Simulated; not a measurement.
# KNbO3: a changed input and its effect

System: KNbO3 (Pm-3m, 5 atoms in the cell).
Method of run A: DFT PBEsol, scalar-relativistic, plane waves, PAW, no spin polarisation.

The structure was built on a prototype by a generator; it need not be a known phase. Text and figures count atoms from 1; the logs count them from 0 in places.

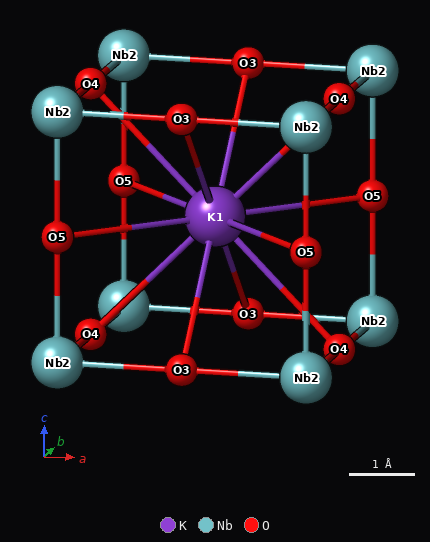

**Figure 1.** The structure as given in the input (ball-and-stick view of the cell of the calculation, seen slightly off an axis; atoms are numbered from 1 in the order of the input).

**The input, run A**
```yaml
crystal:
  lattice:
    - [3.9864868628, 0.0, 0.0]
    - [0.0, 3.9864868628, 0.0]
    - [0.0, 0.0, 3.9864868628]
  atoms:
    - { symbol: K, position: [0.5, 0.5, 0.5] }
    - { symbol: Nb, position: [0.0, 0.0, 0.0] }
    - { symbol: O, position: [0.5, 0.0, 0.0] }
    - { symbol: O, position: [0.0, 0.5, 0.0] }
    - { symbol: O, position: [0.0, 0.0, 0.5] }
basis:
  ecutwfc: 420
kpoints:
  mp_grid: { grid: [8, 8, 8] }
  band_path:
    path: [[0.0, 0.0, 0.0], [0.0, 0.5, 0.0], [0.5, 0.5, 0.0], [0.5, 0.5, 0.5]]
    npoints: 1
hamiltonian:
  xc: pbesol
scf:
  occupations: { method: gaussian, width: 0.02 }
  n_extra_bands: 5
output:
  forces: true
  stress: true
  eigenvalues: true
```

Launched with:
```bash
dft run input.yaml --threads 2 --pin off --max-ram 5120MiB --backend cpu --events-out ev --progress --plain --runs-dir out
```

Hardware: 2 threads of Intel Xeon (Granite Rapids), 32 GiB of memory available, shared host.

**Output, shortened to warnings, some set-up lines, iterations and results (run A)**
```
Basis set: ecut = 420 eV, 1237 PW (Γ), exchange–correlation on 54×54×54 points (8 copies of the dense FFT grid, shifted against one another)
Symmetry: 48 space group operations
k-points: 35 of 512
Initial density: superposition of atomic densities (neutral atoms: chi_scale 0, normalization atom), corrected by the library's trained network
[...]
SCF iter   1: F=—  HF=-7699.333881 eV  |F-HF|=—  |Δ(HF+E_count)|=         —  Δρ=1.66e-2  dr2=1.47e-1  ethr=1.77e-3  ⟨swp⟩=6.2  Hψ=4313  notcnv=0
SCF iter   2: F=—  HF=-7699.305038 eV  |F-HF|=—  |Δ(HF+E_count)|=   2.88e-2  Δρ=5.56e-3  dr2=1.92e-2  ethr=3.68e-4  ⟨swp⟩=2.0  Hψ=1657  notcnv=0  defer=35
SCF iter   3: F=—  HF=-7699.301360 eV  |F-HF|=—  |Δ(HF+E_count)|=   3.68e-3  Δρ=1.62e-3  dr2=1.58e-3  ethr=4.80e-5  ⟨swp⟩=2.0  Hψ=1310  notcnv=0  defer=35
SCF iter   4: F=—  HF=-7699.301126 eV  |F-HF|=—  |Δ(HF+E_count)|=   2.33e-4  Δρ=3.10e-4  dr2=5.19e-5  ethr=3.94e-6  ⟨swp⟩=2.1  Hψ=1638  notcnv=0  defer=35
SCF iter   5: F=—  HF=-7699.300769 eV  |F-HF|=—  |Δ(HF+E_count)|=   3.58e-4  Δρ=6.62e-5  dr2=5.62e-6  ethr=1.30e-7  ⟨swp⟩=2.9  Hψ=1629  notcnv=0  defer=35
SCF iter   6: F=—  HF=-7699.300769 eV  |F-HF|=—  |Δ(HF+E_count)|=   9.86e-8  Δρ=2.19e-5  dr2=4.50e-7  ethr=1.40e-8  ⟨swp⟩=2.9  Hψ=1624  notcnv=0  defer=35
SCF iter   7: F=-7699.300769 eV  HF=-7699.300769 eV  |F-HF|=3.41e-9  |Δ(HF+E_count)|=   2.40e-7  Δρ=4.19e-6  dr2=9.83e-9  ethr=2.50e-10  ⟨swp⟩=8.2  Hψ=3506  notcnv=0
SCF 1 converged in 7 iterations: F = -7699.300769 eV  dr2 = 9.83e-9
NSCF: frozen V_eff on 4 k-points
SCF converged after 7 iterations
Free energy (F): -7699.300769 eV
Harris-Foulkes:  -7699.300769 eV  (|F-HF|=3.41e-9)
Internal energy: -7699.300769 eV  (E = F + TS)
E sigma→0 (E₀):  -7699.300769 eV
Fermi energy:    9.193067 eV
--- Per-component energies (eV) ---
  E_band       = -218.726088
  E_kinetic    = 1173.513825
  E_local      = -2359.045966  (includes V_loc(G=0)·N_el)
  E_nonlocal   = 273.679510
  E_hartree    = 797.072925
  E_xc         = -527.849189
  E_vxc        = -658.390157  (∫ρ·V_xc dr)
  E_paw        = -4234.461056  (= ΣΔE_a)
  E_vpaw       = -242.635094  (= ΣTr[D̂ρ^β])
  E_aug_tail   = 0.007309  (compensation charges beyond the density's cutoff)
  E_ewald      = -2822.620585
  E_core_change = 0.402458  (= ΣΔE_core)
  E_smearing   = -0.000000  (= −TS)
  E_closure    = 0.000000  (closes the sum)
  Σ components = -7699.300769   (vs F -7699.300769, Δ=0.00e0)
--- Forces (eV/Å), atoms counted from 1 ---
  atom   1  K      0.00000000     0.00000000     0.00000000
  atom   2  Nb    -0.00000000     0.00000000    -0.00000000
  atom   3  O      0.00000000    -0.00000000    -0.00000000
  atom   4  O      0.00000000    -0.00000000     0.00000000
  atom   5  O      0.00000000     0.00000000     0.00000000
  max |Σ_I F_I| component: 2.57e-29 eV/Å
--- Stress (GPa, compression-positive) ---
       -0.003201       0.000000       0.000000
        0.000000      -0.003201      -0.000000
        0.000000      -0.000000      -0.003201
  P = ⅓ Tr σ = -0.0032 GPa (-0.032 kbar)
```

For run B the input was changed thus:
```diff
-  ecutwfc: 420
+  ecutwfc: 500
-  xc: pbesol
+  xc: r2scan
```

How does run B compare with run A?

The total energies belong to different methods, so their difference says nothing on which is more stable or more accurate. The gap on the mesh goes from 1.53 to 1.97 eV. The pressure goes from 0.00 to 1.45 GPa. The functional changes from PBEsol to r2SCAN. The number of SCF iterations is the same. The plane waves at Γ go from 1237 to 1575.

**Output, shortened to warnings, some set-up lines, iterations and results (run B)**
```
Basis set: ecut = 500 eV, 1575 PW (Γ), exchange–correlation on 120×120×120 points (64 copies of the dense FFT grid, shifted against one another)
Symmetry: 48 space group operations
k-points: 35 of 512
Initial density: superposition of atomic densities (neutral atoms: chi_scale 0, normalization atom), corrected by the library's trained network
[...]
SCF iter   1: F=—  HF=-7817.885224 eV  |F-HF|=—  |Δ(HF+E_count)|=         —  Δρ=1.65e-2  dr2=2.41e-1  dr2_τ=2.76e-1  ethr=1.77e-3  ⟨swp⟩=6.4  Hψ=4033  notcnv=0
SCF iter   2: F=—  HF=-7817.897868 eV  |F-HF|=—  |Δ(HF+E_count)|=   1.26e-2  Δρ=7.51e-3  dr2=1.27e-2  dr2_τ=1.40e-2  ethr=6.02e-4  ⟨swp⟩=2.2  Hψ=1764  notcnv=0  defer=35
SCF iter   3: F=—  HF=-7817.896636 eV  |F-HF|=—  |Δ(HF+E_count)|=   1.23e-3  Δρ=3.00e-3  dr2=3.24e-3  dr2_τ=3.08e-4  ethr=3.18e-5  ⟨swp⟩=2.0  Hψ=1502  notcnv=0  defer=35
SCF iter   4: F=—  HF=-7817.896279 eV  |F-HF|=—  |Δ(HF+E_count)|=   3.57e-4  Δρ=1.23e-3  dr2=4.81e-4  dr2_τ=4.83e-5  ethr=8.11e-6  ⟨swp⟩=2.0  Hψ=1146  notcnv=0  defer=35
SCF iter   5: F=—  HF=-7817.896253 eV  |F-HF|=—  |Δ(HF+E_count)|=   2.60e-5  Δρ=2.36e-4  dr2=2.72e-5  dr2_τ=1.68e-6  ethr=1.20e-6  ⟨swp⟩=2.5  Hψ=1555  notcnv=0  defer=35
SCF iter   6: F=—  HF=-7817.896254 eV  |F-HF|=—  |Δ(HF+E_count)|=   2.43e-7  Δρ=2.51e-5  dr2=3.88e-7  dr2_τ=4.50e-8  ethr=6.79e-8  ⟨swp⟩=2.9  Hψ=1573  notcnv=0  defer=35
SCF iter   7: F=-7817.896254 eV  HF=-7817.896254 eV  |F-HF|=5.51e-9  |Δ(HF+E_count)|=   8.02e-8  Δρ=4.25e-6  dr2=1.48e-8  dr2_τ=1.22e-9  ethr=2.50e-10  ⟨swp⟩=8.6  Hψ=3845  …
SCF 1 converged in 7 iterations: F = -7817.896254 eV  dr2 = 1.48e-8
NSCF: frozen V_eff on 4 k-points
SCF converged after 7 iterations
Free energy (F): -7817.896254 eV
Harris-Foulkes:  -7817.896254 eV  (|F-HF|=5.51e-9)
Internal energy: -7817.896254 eV  (E = F + TS)
E sigma→0 (E₀):  -7817.896254 eV
Fermi energy:    9.183329 eV
--- Per-component energies (eV) ---
  E_band       = -250.305287
  E_kinetic    = 1178.491599
  E_local      = -2358.808608  (includes V_loc(G=0)·N_el)
  E_nonlocal   = 267.360960
  E_hartree    = 800.282997
  E_xc         = -526.347881
  E_vxc        = -742.912166  (∫ρ·V_xc dr)
  E_paw        = -4355.773357  (= ΣΔE_a)
  E_vpaw       = -241.051042  (= ΣTr[D̂ρ^β])
  E_aug_tail   = 0.003059  (compensation charges beyond the density's cutoff)
  E_vtau       = 46.042911  (kinetic-family band-sum trace: ∫τ·v_τ [+ j·A + Jᵃ·Aᵃ] dr)
  E_ewald      = -2822.620585
  E_core_change = -0.484439  (= ΣΔE_core)
  E_smearing   = -0.000000  (= −TS)
  E_closure    = 0.000000  (closes the sum)
  Σ components = -7817.896254   (vs F -7817.896254, Δ=0.00e0)
--- Forces (eV/Å), atoms counted from 1 ---
  atom   1  K      0.00000000    -0.00000000     0.00000000
  atom   2  Nb    -0.00000000     0.00000000     0.00000000
  atom   3  O      0.00000000    -0.00000000     0.00000000
  atom   4  O      0.00000000    -0.00000000     0.00000000
  atom   5  O      0.00000000    -0.00000000     0.00000000
  max |Σ_I F_I| component: 4.97e-29 eV/Å
--- Stress (GPa, compression-positive) ---
        1.454328       0.000000       0.000000
        0.000000       1.454328      -0.000000
        0.000000      -0.000000       1.454328
  P = ⅓ Tr σ = 1.4543 GPa (14.543 kbar)
```

**The two runs side by side**

| quantity | run A | run B |
| --- | --- | --- |
| outcome | converged | converged |
| free energy per atom (eV) | −1539.8602 | −1563.5793 |
| gap on the mesh (eV) | 1.53 | 1.97 |
| pressure (GPa) | 0.00 | 1.45 |
| largest force (eV/Å) | 0.000 | 0.000 |
| SCF iterations | 7 | 7 |
| irreducible k-points | 35 | 35 |
| plane waves at Γ | 1237 | 1575 |
| wall time (shared host) | 1.4 s | 2.6 s |
